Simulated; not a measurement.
Geometry relaxation of RbGaH₄ (part 3 of 3)

The same run, continued: RbGaH₄ (C222, 6 atoms in the cell); DFT with PBE, PAW plane waves, no spin polarisation; cutoff 420 eV, 5×5×5 k-mesh, Fermi–Dirac smearing of 0.112 eV. The structure is a generated one, with these elements put on the sites of a known structure type; it need not be a known phase.

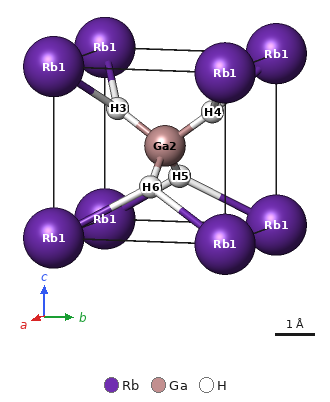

The geometry at step 8 of the log (ball-and-stick view of the cell of the calculation, seen slightly off an axis; atoms are numbered from 1 in the order of the input).

```
basis re-selected at this cell: Δ(F+E_penalty+E_count) = -1.096e-2 eV, ΔP = -0.012 GPa vs the last step (what re-selecting the basis moved, of the pressure what is left beyond the Pulay correction that the steps carried, after the strain that the cell walked since its last selection, with what the two solves' SCF thresholds leave and, on support functions, any second-order correction that the steps lacked; it is no measure of the basis error at this ecutwfc). The dense FFT grid was sized anew with the basis: this SCF ran on 36×36×32 points, the steps before it on 32×32×30, so part of this shift can come from that change (see relax.cell in the input reference). This SCF's stress stands 3.12e-2 GPa from its target on what of the cell is left free (relax.cell.stress_tol is 5.00e-2 GPa) and its largest allowed force component is 4.12e-3 eV/Å (relax.f_tol is 1.00e-2 eV/Å): within both
SCF converged after 7 iterations
Free energy (F): -7114.669981 eV
Harris-Foulkes:  -7114.669981 eV  (|F-HF|=9.95e-10)
Internal energy: -7114.669981 eV  (E = F + TS)
E sigma→0 (E₀):  -7114.669981 eV
Fermi energy:    2.478070 eV
--- Per-component energies (eV) ---
  E_band       = -237.133543
  E_kinetic    = 361.258113
  E_local      = -3240.667560  (includes V_loc(G=0)·N_el)
  E_nonlocal   = 602.334753
  E_hartree    = 1364.665565
  E_xc         = -235.474264
  E_vxc        = -240.998097  (∫ρ·V_xc dr)
  E_paw        = -4607.526603  (= ΣΔE_a)
  E_vpaw       = -448.387121  (= ΣTr[D̂ρ^β])
  E_aug_tail   = -0.004826  (compensation charges beyond the density's cutoff)
  E_ewald      = -1359.255159
  E_smearing   = -0.000000  (= −TS)
  E_closure    = -0.000000  (closes the sum)
  Σ components = -7114.669981   (vs F -7114.669981, Δ=0.00e0)
--- Forces (eV/Å), atoms counted from 1 ---
  atom   1  Rb     0.00000000     0.00000000     0.00000000
  atom   2  Ga     0.00000000     0.00000000     0.00000000
  atom   3  H      0.00329035    -0.00375429     0.00411795
  atom   4  H     -0.00329035     0.00375429     0.00411795
  atom   5  H      0.00329035     0.00375429    -0.00411795
  atom   6  H     -0.00329035    -0.00375429    -0.00411795
  max |Σ_I F_I| component: 8.67e-19 eV/Å
--- Stress (GPa, compression-positive) ---
       -0.015628       0.000000       0.000000
        0.000000       0.011280       0.000000
        0.000000       0.000000      -0.031193
  P = ⅓ Tr σ = -0.0118 GPa (-0.118 kbar)
--- Band table (eV; the first three rows and the last of 27) ---
  k-point 0: bands = ["-25.3229", "-11.6978", "-11.6879", "-11.6879", "-11.5568", "-11.5461", "-9.4035", "-9.3614", "-9.3590", "-5.5189", "-0.5911", "0.0724", "0.0746", "4.5751", "5.4433", "5.7516", "7.9822", "8.1112", "8.4446"]
  k-point 1: bands = ["-25.3213", "-11.6978", "-11.6890", "-11.6889", "-11.5568", "-11.5444", "-9.4510", "-9.3565", "-9.3536", "-5.3796", "-0.9633", "0.0996", "0.1178", "4.6061", "5.5382", "6.8888", "7.5416", "7.6230", "7.8501"]
  k-point 2: bands = ["-25.3189", "-11.6977", "-11.6908", "-11.6906", "-11.5567", "-11.5418", "-9.5253", "-9.3485", "-9.3449", "-5.1189", "-1.5607", "0.1504", "0.1841", "5.0516", "6.2238", "6.6146", "7.0388", "7.0637", "7.9837"]
  k-point 26: bands = ["-25.3156", "-11.6950", "-11.6947", "-11.6896", "-11.5586", "-11.5403", "-9.4882", "-9.4043", "-9.4008", "-4.7060", "-1.1958", "-1.0412", "-0.5631", "5.3682", "5.5533", "6.6427", "8.1957", "8.6398", "9.0987"]
--- Relaxed structure (12 steps of the walk, 12 accepted, 2 SCFs on fresh bases) ---
  F+E_penalty+E_count = -7114.66998084 eV   max|allowed force component| = 4.118e-3 eV/Å   (the final SCF, on the basis selected at the relaxed cell)
  cell:  # Å, volume = 112.5614 Å³
    - [3.5271198041852396, 3.4620561814033586, 0.0]
    - [3.5271198041852396, -3.4620561814033586, 0.0]
    - [0.0, 0.0, -4.608982792088483]
  atoms:
    - { symbol: Rb, position: [-4.712019699785301e-19, 1.6195685228856418e-19, 3.5381112178835284e-19] }
    - { symbol: Ga, position: [0.5, 0.5, 0.5] }
    - { symbol: H, position: [0.5022519507623229, 0.23704198045302566, 0.7019130159973122] }
    - { symbol: H, position: [0.49774804923767707, 0.7629580195469743, 0.7019130159973122] }
    - { symbol: H, position: [0.23704198045302566, 0.5022519507623229, 0.29808698400268785] }
    - { symbol: H, position: [0.7629580195469743, 0.49774804923767707, 0.29808698400268785] }
```

Trajectory as extended XYZ (Å, eV, eV/Å), 14 frames, from step=1 to step=14:
```
6
Lattice="2.8048 2.6827 0.0000 2.8048 -2.6827 0.0000 0.0000 0.0000 -4.0858" Properties=species:S:1:pos:R:3:forces:R:3 step=1 energy=-7105.25838 pressure_GPa=67.65
Rb    0.0000    0.0000    0.0000    0.0000   0.0000   0.0000
Ga    2.8048    0.0000   -2.0429    0.0000   0.0000   0.0000
H     2.1316    0.6492   -2.7497   -7.6676   7.4466  -7.8860
H     3.4779   -0.6492   -2.7497    7.6676  -7.4466  -7.8860
H     2.1316   -0.6492   -1.3361   -7.6676  -7.4466   7.8860
H     3.4779    0.6492   -1.3361    7.6676   7.4466   7.8860
6
Lattice="2.9279 2.8129 0.0000 2.9279 -2.8129 0.0000 0.0000 0.0000 -4.2241" Properties=species:S:1:pos:R:3:forces:R:3 step=2 energy=-7111.45554 pressure_GPa=30.90
Rb    0.0000    0.0000    0.0000    0.0000   0.0000   0.0000
Ga    2.9279    0.0000   -2.1120    0.0000   0.0000   0.0000
H     2.1612    0.7420   -2.9108   -2.9456   2.8815  -3.0050
H     3.6945   -0.7420   -2.9108    2.9456  -2.8815  -3.0050
H     2.1612   -0.7420   -1.3132   -2.9456  -2.8815   3.0050
H     3.6945    0.7420   -1.3132    2.9456   2.8815   3.0050
6
Lattice="3.0570 2.9435 0.0000 3.0570 -2.9435 0.0000 0.0000 0.0000 -4.3446" Properties=species:S:1:pos:R:3:forces:R:3 step=3 energy=-7113.41651 pressure_GPa=15.12
Rb    0.0000    0.0000    0.0000    0.0000   0.0000   0.0000
Ga    3.0570    0.0000   -2.1723    0.0000   0.0000   0.0000
H     2.2261    0.8104   -3.0234   -1.2563   1.2392  -1.2967
H     3.8879   -0.8104   -3.0234    1.2563  -1.2392  -1.2967
H     2.2261   -0.8104   -1.3212   -1.2563  -1.2392   1.2967
H     3.8879    0.8104   -1.3212    1.2563   1.2392   1.2967
6
Lattice="3.1814 3.0740 0.0000 3.1814 -3.0740 0.0000 0.0000 0.0000 -4.4268" Properties=species:S:1:pos:R:3:forces:R:3 step=4 energy=-7114.17890 pressure_GPa=6.33
Rb    0.0000    0.0000    0.0000    0.0000   0.0000   0.0000
Ga    3.1814    0.0000   -2.2134    0.0000   0.0000   0.0000
H     2.2984    0.8693   -3.1020   -0.3835   0.3773  -0.4373
H     4.0644   -0.8693   -3.1020    0.3835  -0.3773  -0.4373
H     2.2984   -0.8693   -1.3248   -0.3835  -0.3773   0.4373
H     4.0644    0.8693   -1.3248    0.3835   0.3773   0.4373
6
Lattice="3.3075 3.2066 0.0000 3.3075 -3.2066 0.0000 0.0000 0.0000 -4.4810" Properties=species:S:1:pos:R:3:forces:R:3 step=5 energy=-7114.38722 pressure_GPa=1.52
Rb    0.0000    0.0000    0.0000    0.0000   0.0000   0.0000
Ga    3.3075    0.0000   -2.2405    0.0000   0.0000   0.0000
H     2.4035    0.8949   -3.1573   -0.1231   0.1201  -0.1422
H     4.2115   -0.8949   -3.1573    0.1231  -0.1201  -0.1422
H     2.4035   -0.8949   -1.3237   -0.1231  -0.1201   0.1422
H     4.2115    0.8949   -1.3237    0.1231   0.1201   0.1422
6
Lattice="3.3496 3.2503 0.0000 3.3496 -3.2503 0.0000 0.0000 0.0000 -4.4754" Properties=species:S:1:pos:R:3:forces:R:3 step=6 energy=-7114.40218 pressure_GPa=0.02
Rb    0.0000    0.0000    0.0000    0.0000   0.0000   0.0000
Ga    3.3496    0.0000   -2.2377    0.0000   0.0000   0.0000
H     2.4355    0.9061   -3.1652   -0.0111   0.0086  -0.0196
H     4.2637   -0.9061   -3.1652    0.0111  -0.0086  -0.0196
H     2.4355   -0.9061   -1.3102   -0.0111  -0.0086   0.0196
H     4.2637    0.9061   -1.3102    0.0111   0.0086   0.0196
6
Lattice="3.3513 3.2517 0.0000 3.3513 -3.2517 0.0000 0.0000 0.0000 -4.4644" Properties=species:S:1:pos:R:3:forces:R:3 step=7 energy=-7114.40253 pressure_GPa=-0.01
Rb    0.0000    0.0000    0.0000    0.0000   0.0000   0.0000
Ga    3.3513    0.0000   -2.2322    0.0000   0.0000   0.0000
H     2.4374    0.9049   -3.1631   -0.0041   0.0037  -0.0028
H     4.2653   -0.9049   -3.1631    0.0041  -0.0037  -0.0028
H     2.4374   -0.9049   -1.3013   -0.0041  -0.0037   0.0028
H     4.2653    0.9049   -1.3013    0.0041   0.0037   0.0028
6
Lattice="3.3513 3.2517 0.0000 3.3513 -3.2517 0.0000 0.0000 0.0000 -4.4644" Properties=species:S:1:pos:R:3:forces:R:3 step=8 energy=-7114.57639 pressure_GPa=1.94
Rb    0.0000    0.0000    0.0000    0.0000   0.0000   0.0000
Ga    3.3513    0.0000   -2.2322    0.0000   0.0000   0.0000
H     2.4374    0.9049   -3.1631    0.0281  -0.0271   0.0290
H     4.2653   -0.9049   -3.1631   -0.0281   0.0271   0.0290
H     2.4374   -0.9049   -1.3013    0.0281   0.0271  -0.0290
H     4.2653    0.9049   -1.3013   -0.0281  -0.0271  -0.0290
6
Lattice="3.4810 3.3777 0.0000 3.4810 -3.3777 0.0000 0.0000 0.0000 -4.4889" Properties=species:S:1:pos:R:3:forces:R:3 step=9 energy=-7114.64700 pressure_GPa=1.05
Rb    0.0000    0.0000    0.0000    0.0000   0.0000   0.0000
Ga    3.4810    0.0000   -2.2445    0.0000   0.0000   0.0000
H     2.5708    0.9003   -3.1752   -0.0820   0.0940  -0.0551
H     4.3911   -0.9003   -3.1752    0.0820  -0.0940  -0.0551
H     2.5708   -0.9003   -1.3137   -0.0820  -0.0940   0.0551
H     4.3911    0.9003   -1.3137    0.0820   0.0940   0.0551
6
Lattice="3.5985 3.4904 0.0000 3.5985 -3.4904 0.0000 0.0000 0.0000 -4.5225" Properties=species:S:1:pos:R:3:forces:R:3 step=10 energy=-7114.65137 pressure_GPa=0.05
Rb    0.0000    0.0000    0.0000    0.0000   0.0000   0.0000
Ga    3.5985    0.0000   -2.2613    0.0000   0.0000   0.0000
H     2.6780    0.9169   -3.1831   -0.0452   0.0493  -0.0482
H     4.5191   -0.9169   -3.1831    0.0452  -0.0493  -0.0482
H     2.6780   -0.9169   -1.3395   -0.0452  -0.0493   0.0482
H     4.5191    0.9169   -1.3395    0.0452   0.0493   0.0482
6
Lattice="3.5558 3.4534 0.0000 3.5558 -3.4534 0.0000 0.0000 0.0000 -4.5579" Properties=species:S:1:pos:R:3:forces:R:3 step=11 energy=-7114.65860 pressure_GPa=0.07
Rb    0.0000    0.0000    0.0000    0.0000   0.0000   0.0000
Ga    3.5558    0.0000   -2.2789    0.0000   0.0000   0.0000
H     2.6341    0.9196   -3.2036   -0.0053   0.0043  -0.0137
H     4.4774   -0.9196   -3.2036    0.0053  -0.0043  -0.0137
H     2.6341   -0.9196   -1.3542   -0.0053  -0.0043   0.0137
H     4.4774    0.9196   -1.3542    0.0053   0.0043   0.0137
6
Lattice="3.5408 3.4566 0.0000 3.5408 -3.4566 0.0000 0.0000 0.0000 -4.5796" Properties=species:S:1:pos:R:3:forces:R:3 step=12 energy=-7114.65914 pressure_GPa=0.02
Rb    0.0000    0.0000    0.0000    0.0000   0.0000   0.0000
Ga    3.5408    0.0000   -2.2898    0.0000   0.0000   0.0000
H     2.6200    0.9189   -3.2183    0.0032  -0.0036   0.0009
H     4.4616   -0.9189   -3.2183   -0.0032   0.0036   0.0009
H     2.6200   -0.9189   -1.3613    0.0032   0.0036  -0.0009
H     4.4616    0.9189   -1.3613   -0.0032  -0.0036  -0.0009
6
Lattice="3.5271 3.4621 0.0000 3.5271 -3.4621 0.0000 0.0000 0.0000 -4.6090" Properties=species:S:1:pos:R:3:forces:R:3 step=13 energy=-7114.65902 pressure_GPa=0.00
Rb    0.0000    0.0000    0.0000    0.0000   0.0000   0.0000
Ga    3.5271    0.0000   -2.3045    0.0000   0.0000   0.0000
H     2.6076    0.9182   -3.2351    0.0023  -0.0026   0.0029
H     4.4467   -0.9182   -3.2351   -0.0023   0.0026   0.0029
H     2.6076   -0.9182   -1.3739    0.0023   0.0026  -0.0029
H     4.4467    0.9182   -1.3739   -0.0023  -0.0026  -0.0029
6
Lattice="3.5271 3.4621 0.0000 3.5271 -3.4621 0.0000 0.0000 0.0000 -4.6090" Properties=species:S:1:pos:R:3:forces:R:3 step=14 energy=-7114.66998 pressure_GPa=-0.01
Rb    0.0000    0.0000    0.0000    0.0000   0.0000   0.0000
Ga    3.5271    0.0000   -2.3045    0.0000   0.0000   0.0000
H     2.6076    0.9182   -3.2351    0.0033  -0.0038   0.0041
H     4.4467   -0.9182   -3.2351   -0.0033   0.0038   0.0041
H     2.6076   -0.9182   -1.3739    0.0033   0.0038  -0.0041
H     4.4467    0.9182   -1.3739   -0.0033  -0.0038  -0.0041
```

The run was set up as follows.

The input:
```yaml
crystal:
  lattice:
    - [2.804771, 2.682713, 0.0]
    - [2.804771, -2.682713, 0.0]
    - [0.0, 0.0, -4.085804]
  atoms:
    - { symbol: Rb, position: [0.0, 0.0, 0.0] }
    - { symbol: Ga, position: [0.5, 0.5, 0.5] }
    - { symbol: H, position: [0.501, 0.259, 0.673] }
    - { symbol: H, position: [0.499, 0.741, 0.673] }
    - { symbol: H, position: [0.259, 0.501, 0.327] }
    - { symbol: H, position: [0.741, 0.499, 0.327] }
  symmetry: { tolerance: 0.0003 }
kpoints:
  mp_grid: { grid: [5, 5, 5], shift: [0, 0, 0] }
magnetization:
  spin_polarized: false
scf:
  occupations: { method: fermi_dirac, width: 0.112 }
hamiltonian:
  pseudopotentials: { kind: paw }
  xc: pbe
basis:
  ecutwfc: 420
output:
  forces: true
  stress: true
  eigenvalues: true
relax:
  max_steps: 40
  cell: {}
```

Launch command:
```bash
dft run input.yaml --threads 1 --pin off --max-ram 2560MiB --backend cpu --events-out ev --progress --plain --runs-dir out
```

Results in brief:

| quantity | value |
| --- | --- |
| outcome | converged |
| space group (tolerance 0.01 Å) | C222 (21) |
| electrons treated | 26 |
| free energy | −7114.6700 eV |
| Fermi energy | 2.478 eV |
| gap on the k-point mesh | 4.17 eV |
| pressure | −0.01 GPa |
| final volume | 112.56 Å³ |
| largest force (length of the vector) at the end | 0.006 eV/Å |
| final cell | a = 4.942 Å, b = 4.942 Å, c = 4.609 Å, α = 90.00°, β = 90.00°, γ = 88.93° |
| hardware | 1 thread of an x86-64 CPU, shared host |
| wall time | 43 s |
| peak memory | 0.51 GiB |
